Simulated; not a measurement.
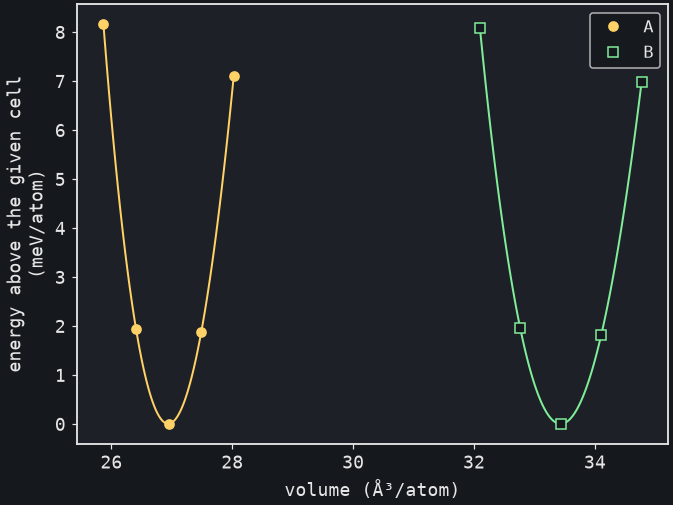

The figure compares two calculations of the energy against volume, each curve from its own zero. The first is for TePb, space group Fm-3m (No. 225) (cell built by us, not taken from a database).

The cell holds 2 atoms.

Method: plane-wave density functional theory, PAW datasets, Gaussian smearing 0.05 eV: equation of state, the given cell scaled in volume with shape and atoms relaxed at each volume (as far as symmetry leaves them free); third-order Birch-Murnaghan fit. Level: PBEsol, no spin polarisation.

PAW set soft_2; wave cutoff 420 eV; k mesh 8×8×8; symmetry use detected.

In the second, Pb is replaced by Cd on all its sites, which gives CdTe in the same structure.

Which of A and B is the second calculation, and what did the change do?

A. The equilibrium volume falls from 33.43 to 26.94 Å³/atom (−19 %) and the bulk modulus rises from 44.9 to 56.5 GPa (+26 %).

V0 and the bulk modulus come from third-order Birch–Murnaghan fits.

Run times: 10 of the runs behind this (PBEsol single point; inputs of 2 atoms) needed 1.1 to 3.5 s of wall time each (median 1.3 s), on 4 threads (processor not recorded). The program was a development build.
